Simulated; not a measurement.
# VPt3: a changed input and its effect

System: VPt3 (4 atoms in the cell).
Method of run 1: DFT, PBE, all-electron LAPW, non-relativistic, spin-polarised.

Text and figures count atoms from 1; the logs count them from 0 in places.

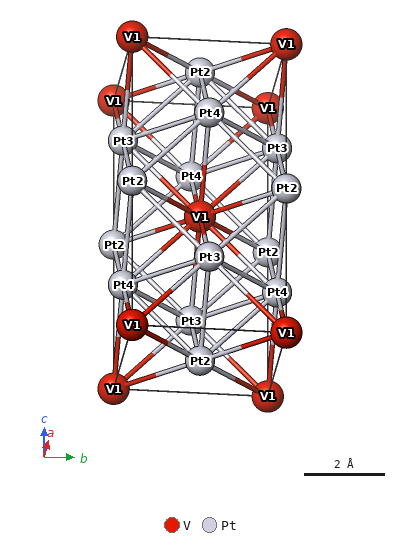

**Figure 1.** The structure as given in the input (ball-and-stick view of the cell 2 times as large as that of the calculation, set on its symmetry axes, seen at an oblique angle; atoms are numbered from 1 in the order of the input). An atom can appear more than once, as a periodic image. Near neighbours in the periodic cell (some may lie outside the picture): V has 12 Pt at 2.75 to 2.78 Å; Pt has 8 Pt at 2.75 to 2.78 Å and 4 V at 2.75 to 2.78 Å.

Input file, run 1:
```yaml
crystal:
  lattice:
    - [-1.9432725163, 1.9432725163, 3.9636052275]
    - [1.9432725163, -1.9432725163, 3.9636052275]
    - [1.9432725163, 1.9432725163, -3.9636052275]
  atoms:
    - { symbol: V, position: [0.0, 0.0, 0.0], spin: 1.5 }
    - { symbol: Pt, position: [0.5, 0.5, 0.0] }
    - { symbol: Pt, position: [0.75, 0.25, 0.5] }
    - { symbol: Pt, position: [0.25, 0.75, 0.5] }
magnetization:
  spin_polarized: true
kpoints:
  mp_grid: { grid: [13, 13, 13] }
  band_path:
    path:
      - [0.0, 0.0, 0.0]
      - [0.0, 0.0, 0.5]
      - [0.25, 0.25, 0.25]
      - [0.0, 0.5, 0.0]
      - [0.0, 0.0, 0.0]
      - [0.5, 0.5, -0.5]
      - [0.3100933812, 0.6899066188, -0.3100933812]
      - [-0.3100933812, 0.3100933812, 0.3100933812]
      - [0.0, 0.0, 0.0]
    npoints: 8
scf:
  occupations: { method: fermi_dirac, width: 0.05 }
hamiltonian:
  xc: pbe
  pseudopotentials:
    kind: all_electron
    lapw: { basis_error: 0.0005 }
    relativity: none
output:
  forces: true
  stress: true
  eigenvalues: true
  populations: true
```

Launched with:
```bash
dft run input.yaml --threads 2 --pin off --max-ram 6144MiB --backend cpu --events-out ev --progress --plain --runs-dir out
```

Hardware: 2 threads of Arm Neoverse V2, 24 GiB of memory available, shared host.

Output, shortened to warnings, some set-up lines, iterations and results (run 1):
```
Basis set: ecut = 296.029038200159 eV, 695 PW (Γ), FFT grids on a1+a3, a2+a3, a3, exchange–correlation at level 2
Symmetry: 16 space group operations
k-points: 196 of 2197
Initial density: superposition of atomic densities (chi_scale 0.1, normalization cell, long waves kept (reshape's long-wave potential 0.00 eV rms))
[...]
SCF iter   1: F=—  HF=-1440812.428750 eV  |F-HF|=—  |Δ(HF+E_count)|=         —  Δρ=2.39e-2 (↑2.03e-2 ↓2.39e-2)  dr2=1.86e0  dr2_m=2.10e-2  M=0.986 μB ∫|m|=1.295 μB  β_m=0.30  …
SCF iter   2: F=—  HF=-1440811.186744 eV  |F-HF|=—  |Δ(HF+E_count)|=    1.24e0  Δρ=1.02e-2 (↑1.02e-2 ↓1.01e-2)  dr2=9.11e-2  dr2_m=3.16e-2  M=0.854 μB ∫|m|=1.077 μB  β_m=0.32 …
SCF iter   3: F=—  HF=-1440811.164085 eV  |F-HF|=—  |Δ(HF+E_count)|=   2.27e-2  Δρ=7.02e-3 (↑5.62e-3 ↓7.02e-3)  dr2=9.88e-2  dr2_m=6.20e-3  M=0.951 μB ∫|m|=1.190 μB  β_m=0.43 …
SCF iter   4: F=—  HF=-1440811.155084 eV  |F-HF|=—  |Δ(HF+E_count)|=         —  Δρ=3.44e-3 (↑3.00e-3 ↓3.44e-3)  dr2=2.43e-2  dr2_m=1.51e-3  M=0.936 μB ∫|m|=1.168 μB  β_m=0.51 …
SCF iter   5: F=—  HF=-1440811.162277 eV  |F-HF|=—  |Δ(HF+E_count)|=   7.19e-3  Δρ=1.65e-3 (↑1.51e-3 ↓1.65e-3)  dr2=6.48e-3  dr2_m=1.79e-4  M=0.930 μB ∫|m|=1.160 μB  β_m=0.49 …
[... 6 lines ...]
SCF iter  12: F=—  HF=-1440811.163014 eV  |F-HF|=—  |Δ(HF+E_count)|=   1.92e-7  Δρ=6.43e-6 (↑3.48e-6 ↓6.43e-6)  dr2=5.52e-8  dr2_m=7.89e-9  M=0.932 μB ∫|m|=1.152 μB  β_m=0.76 …
SCF iter  13: F=—  HF=-1440811.163014 eV  |F-HF|=—  |Δ(HF+E_count)|=   4.89e-8  Δρ=4.64e-6 (↑4.64e-6 ↓2.63e-6)  dr2=2.51e-8  dr2_m=3.05e-9  M=0.931 μB ∫|m|=1.152 μB  β_m=0.85 …
SCF iter  14: F=—  HF=-1440811.163014 eV  |F-HF|=—  |Δ(HF+E_count)|=   2.79e-9  Δρ=6.74e-7 (↑6.74e-7 ↓6.69e-7)  dr2=1.78e-9  dr2_m=3.50e-11  M=0.931 μB ∫|m|=1.152 μB  …
SCF iter  15: F=-1440811.163014 eV  HF=-1440811.163014 eV  |F-HF|=9.78e-9  |Δ(HF+E_count)|=   2.56e-9  Δρ=1.14e-6 (↑1.14e-6 ↓6.30e-7)  dr2=3.61e-9  dr2_m=6.58e-11  M=0.931 μB …
SCF 1 converged in 15 iterations: F = -1440811.163014 eV  dr2 = 3.61e-9
NSCF: frozen V_eff on 65 k-points
SCF converged after 15 iterations
Magnetization: 0.9314 μB (69.9657 up, 69.0343 down)
Absolute magnetization: 1.1517 μB (∫|ρ↑−ρ↓|)
Spin contamination: 0.0606 ħ² per cell (⟨S²⟩ above its minimum at these occupations)
Per-site moments (μB) at R_I (Å): [(0.9558126466374404, 1.3741011534934653), (-0.009169651775138732, 1.3741011534934653), (-0.031296599636462474, 1.3741011534934653), (-0.031296599636462474, 1.3741011534934653)]
Free energy (F): -1440811.163014 eV
Harris-Foulkes:  -1440811.163014 eV  (|F-HF|=9.78e-9)
Internal energy: -1440811.133529 eV  (E = F + TS)
E sigma→0 (E₀):  -1440811.148272 eV
Entropy (-TS):   -0.029485 eV (-7.371 meV/atom)
Fermi energy:    26.067778 eV
--- Per-component energies (eV) ---
  E_band       = -10619.757410
  E_kinetic    = 1440465.111736
  E_xc         = -28570.322760
  E_electrostatic = -2852705.922505  (all electrons and nuclei)
  E_smearing   = -0.029485  (= −TS)
  E_closure    = 0.000000  (closes the sum)
  E_atoms      = -1440787.522785  (free atoms, spherical and without spin; not in F)
  Σ components = -1440811.163014   (vs F -1440811.163014, Δ=0.00e0)
  Basis errors (estimates in eV, not in F): energy 1.1e-4 per atom: plane waves 8.0e-5 (4.1e-5 summed), levels above the bands 1.2e-133, relativity 0.0e0, radial functions 2.5e-5, core shells 4.2e-7; eigenvalues (radial functions only) 4.5e-7; not estimated: angular momenta, meshes, grids; target …
--- Forces (eV/Å), atoms counted from 1 ---
  atom   1  V     -0.00000000    -0.00000000     0.00000000
  atom   2  Pt    -0.00000000     0.00000000    -0.00000000
  atom   3  Pt     0.00000000    -0.00000000     0.00000000
  atom   4  Pt     0.00000000     0.00000000     0.00000000
  max |Σ_I F_I| component: 1.39e-17 eV/Å
--- Stress (GPa, compression-positive) ---
       29.071383       0.000000       0.000000
        0.000000      29.071383      -0.000000
        0.000000      -0.000000      27.325291
  P = ⅓ Tr σ = 28.4894 GPa (284.894 kbar)
--- Löwdin populations: 4 sites ---
  site symbol       q [e]    m [muB]
     0      V     22.5839     1.0411
     1     Pt     78.0602    -0.0398
     2     Pt     77.9719    -0.0423
     3     Pt     77.9719    -0.0423
  spilling = 0.001603 (of n_electrons = 257.000000)
```

The input of run 2 differs as follows (lines with − go, lines with + come):
```diff
-    npoints: 8
+    npoints: 14
-  pseudopotentials:
-    kind: all_electron
-    lapw: { basis_error: 0.0005 }
-    relativity: none
+  pseudopotentials: { kind: all_electron, lapw: { basis_error: 0.0005 } }
+  dos: { projected: true, de: 0.2, e_range: [-14, 8] }
```

Predict how the results change.

Run 1 is non-relativistic, while run 2 includes scalar relativity. The total energies belong to different models, so their difference says nothing on which is more stable or more accurate. The net moment of the cell goes from 0.93 to 0.64 μB. The pressure goes from 28.49 to −0.03 GPa. The number of SCF iterations is the same.

Output, shortened to warnings, some set-up lines, iterations and results (run 2):
```
Basis set: ecut = 296.65564632072875 eV, 695 PW (Γ), FFT grids on a1+a3, a2+a3, a3, exchange–correlation at level 2
Symmetry: 16 space group operations
k-points: 196 of 2197
Initial density: superposition of atomic densities (chi_scale 0.1, normalization cell, long waves kept (reshape's long-wave potential 0.00 eV rms))
[...]
SCF iter   1: F=—  HF=-1528708.256324 eV  |F-HF|=—  |Δ(HF+E_count)|=         —  Δρ=3.14e-2 (↑2.84e-2 ↓3.14e-2)  dr2=3.80e0  dr2_m=1.90e-2  M=0.958 μB ∫|m|=1.341 μB  β_m=0.30  …
SCF iter   2: F=—  HF=-1528706.015947 eV  |F-HF|=—  |Δ(HF+E_count)|=    2.24e0  Δρ=1.41e-2 (↑1.41e-2 ↓1.34e-2)  dr2=1.59e-1  dr2_m=6.18e-2  M=0.635 μB ∫|m|=0.931 μB  β_m=0.32 …
SCF iter   3: F=—  HF=-1528705.942380 eV  |F-HF|=—  |Δ(HF+E_count)|=   7.36e-2  Δρ=9.87e-3 (↑7.93e-3 ↓9.87e-3)  dr2=1.96e-1  dr2_m=1.54e-2  M=0.726 μB ∫|m|=1.061 μB  β_m=0.44 …
SCF iter   4: F=—  HF=-1528705.901029 eV  |F-HF|=—  |Δ(HF+E_count)|=         —  Δρ=4.31e-3 (↑4.06e-3 ↓4.31e-3)  dr2=3.01e-2  dr2_m=4.24e-3  M=0.673 μB ∫|m|=0.995 μB  β_m=0.56 …
SCF iter   5: F=—  HF=-1528705.911955 eV  |F-HF|=—  |Δ(HF+E_count)|=   1.09e-2  Δρ=1.42e-3 (↑1.35e-3 ↓1.42e-3)  dr2=4.78e-3  dr2_m=1.84e-4  M=0.657 μB ∫|m|=0.969 μB  β_m=0.61 …
[... 6 lines ...]
SCF iter  12: F=—  HF=-1528705.911737 eV  |F-HF|=—  |Δ(HF+E_count)|=   9.42e-7  Δρ=1.28e-5 (↑1.28e-5 ↓9.98e-6)  dr2=2.18e-7  dr2_m=4.26e-8  M=0.644 μB ∫|m|=0.928 μB  β_m=0.64 …
SCF iter  13: F=—  HF=-1528705.911736 eV  |F-HF|=—  |Δ(HF+E_count)|=   1.31e-7  Δρ=8.32e-6 (↑8.32e-6 ↓3.98e-6)  dr2=9.32e-8  dr2_m=1.18e-8  M=0.644 μB ∫|m|=0.928 μB  β_m=0.74 …
SCF iter  14: F=—  HF=-1528705.911736 eV  |F-HF|=—  |Δ(HF+E_count)|=   4.07e-8  Δρ=1.57e-6 (↑1.57e-6 ↓1.30e-6)  dr2=4.96e-9  dr2_m=4.03e-10  M=0.644 μB ∫|m|=0.928 μB  …
SCF iter  15: F=-1528705.911736 eV  HF=-1528705.911736 eV  |F-HF|=1.42e-8  |Δ(HF+E_count)|=   3.03e-9  Δρ=1.44e-6 (↑1.44e-6 ↓9.02e-7)  dr2=6.80e-9  dr2_m=5.39e-11  M=0.644 μB …
SCF 1 converged in 15 iterations: F = -1528705.911736 eV  dr2 = 6.80e-9
NSCF: frozen V_eff on 113 k-points
SCF converged after 15 iterations
Magnetization: 0.6440 μB (69.8220 up, 69.1780 down)
Absolute magnetization: 0.9275 μB (∫|ρ↑−ρ↓|)
Spin contamination: 0.0682 ħ² per cell (⟨S²⟩ above its minimum at these occupations)
Per-site moments (μB) at R_I (Å): [(0.7373040448437056, 1.3741011534934677), (-0.039514365581418076, 1.3741011534934677), (-0.041931659581862846, 1.3741011534934677), (-0.041931659581862846, 1.3741011534934677)]
Free energy (F): -1528705.911736 eV
Harris-Foulkes:  -1528705.911736 eV  (|F-HF|=1.42e-8)
Internal energy: -1528705.881027 eV  (E = F + TS)
E sigma→0 (E₀):  -1528705.896382 eV
Entropy (-TS):   -0.030709 eV (-7.677 meV/atom)
Fermi energy:    25.838013 eV
--- Per-component energies (eV) ---
  E_band       = -10355.970776
  E_kinetic    = 1732775.788222
  E_xc         = -30317.904441
  E_electrostatic = -3231163.764808  (all electrons and nuclei)
  E_smearing   = -0.030709  (= −TS)
  E_closure    = 0.000000  (closes the sum)
  E_atoms      = -1528677.337065  (free atoms, spherical and without spin; not in F)
  Σ components = -1528705.911736   (vs F -1528705.911736, Δ=0.00e0)
  Basis errors (estimates in eV, not in F): energy 1.1e-4 per atom: plane waves 7.9e-5 (4.0e-5 summed), levels above the bands 6.0e-132, relativity 2.1e-8, radial functions 2.8e-5, core shells 1.4e-7; eigenvalues (radial functions only) 4.4e-7; not estimated: angular momenta, meshes, grids; target …
--- Forces (eV/Å), atoms counted from 1 ---
  atom   1  V     -0.00000000     0.00000000     0.00000000
  atom   2  Pt    -0.00000000     0.00000000    -0.00000000
  atom   3  Pt     0.00000000     0.00000000     0.00000000
  atom   4  Pt     0.00000000    -0.00000000     0.00000000
  max |Σ_I F_I| component: 1.18e-30 eV/Å
--- Stress (GPa, compression-positive) ---
       -0.037978       0.000000       0.000000
        0.000000      -0.037978       0.000000
        0.000000       0.000000      -0.007382
  P = ⅓ Tr σ = -0.0278 GPa (-0.278 kbar)
--- Löwdin populations: 4 sites ---
  site symbol       q [e]    m [muB]
     0      V     22.6320     0.7998
     1     Pt     77.9876    -0.0608
     2     Pt     77.8852    -0.0482
     3     Pt     77.8852    -0.0482
  spilling = 0.002373 (of n_electrons = 257.000000)
```

The two runs side by side:

```tsv
quantity	run 1	run 2
outcome	converged	converged
free energy per atom (eV)	−360202.7908	−382176.4779
energy per atom, smearing taken to zero (eV)	−360202.7871	−382176.4741
net moment of the cell (μB)	0.93	0.64
absolute moment of the cell (μB)	1.15	0.93
pressure (GPa)	28.49	−0.03
largest force (eV/Å)	0.000	0.000
SCF iterations	15	15
irreducible k-points	196	196
plane waves at Γ	695	695
wall time (shared host)	8.7 min	9.9 min
```

For both runs: Spin–orbit coupling is left out, which matters for Pt. For run 1: The cell is under a pressure of 28 GPa at this level, so it is not at its volume of zero pressure.
